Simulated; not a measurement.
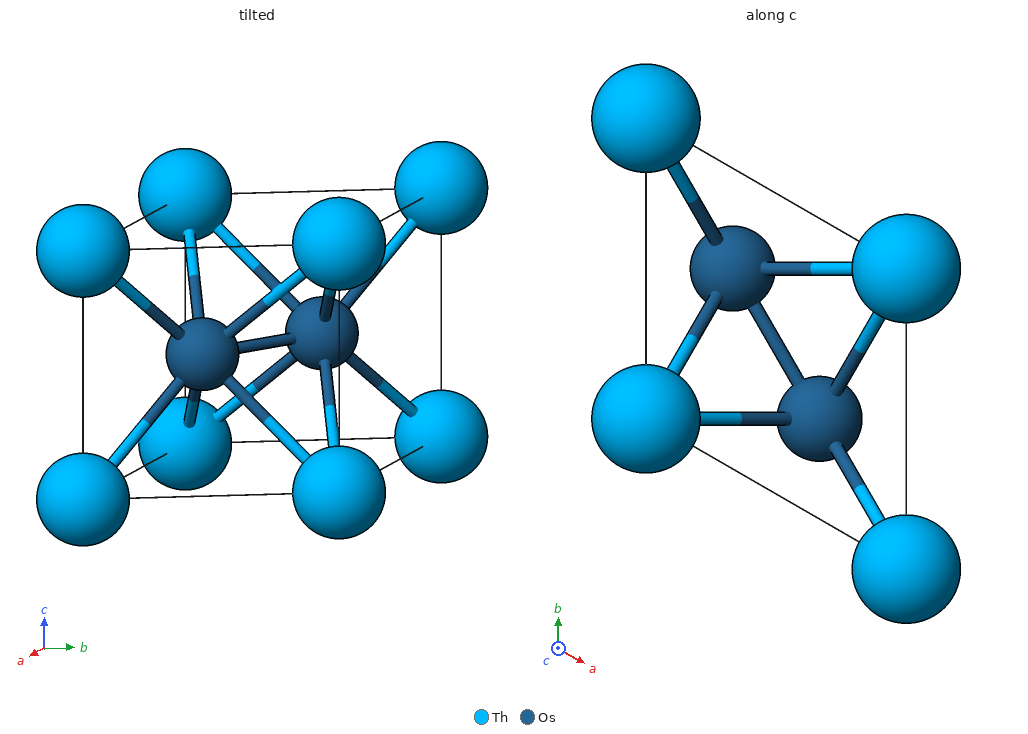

Ball-and-stick drawing of the structure, looking slightly off an axis and along the c axis. The parallelepiped is the conventional unit cell. Cell: a = 4.14 Å, b = 4.14 Å, c = 4.11 Å, α = 90.00°, β = 90.00°, γ = 120.00°.

Note that this is a generated cell, made by putting these elements into a known structure type (the compound may or may not exist in this form), and that it hasn't been relaxed. The program was used for an electronic-structure calculation on it.

### Caption:

Chemical formula ThOs₂. The symmetry is that of P6/mmm (No. 191), on a primitive hexagonal lattice. The arrangement is known as AlB₂ type. Atoms per cell: 3 (1 Th, 2 Os). The coordination shell of Th holds twelve Os at about 3.2 Å. Each Os atom is coordinated by six Th and three Os (about 3.2 Å to Th, 2.4 Å to Os). The bonds build a three-dimensional framework.

Setup: DFT, PAW plane waves, LDA, spin-orbit; a basis cut at 420 eV, k-grid 9×9×8, Fermi-Dirac smearing of 0.1 eV, no moments seeded, so the run stays non-magnetic, spinor wavefunctions.

### Metal or not?

A metal: bands cross the Fermi level.

### How are the electrons shared out in a Bader analysis?

Th +1.73 e; Os -0.86 e.

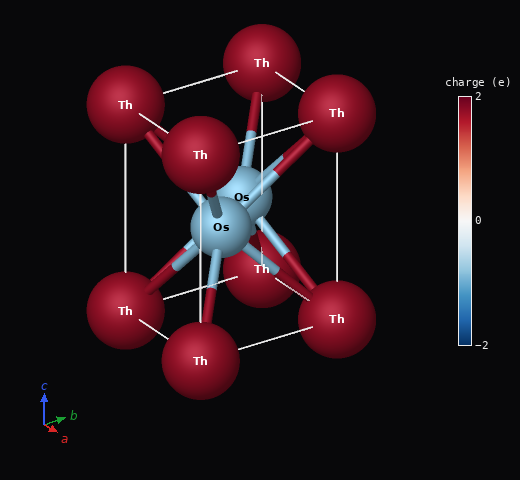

The atoms coloured by those charges. The run's cell of 3 atoms is drawn.

### Is this the optimised geometry for these settings?

No. All forces vanish to within 0.01 eV/Å. The pressure is 10.4 GPa, so the cell would expand.

Run time: the run behind this (3 atoms in its input) took 47 s of wall time on 2 threads of Intel Xeon Platinum 8488C (Sapphire Rapids), with a peak memory of 0.8 GiB. Launch command: `dft run input.yaml --threads 2 --pin off --max-ram 5120MiB --backend cpu --events-out ev --progress --plain --runs-dir out`. The host was shared with other jobs. The program was a development build.
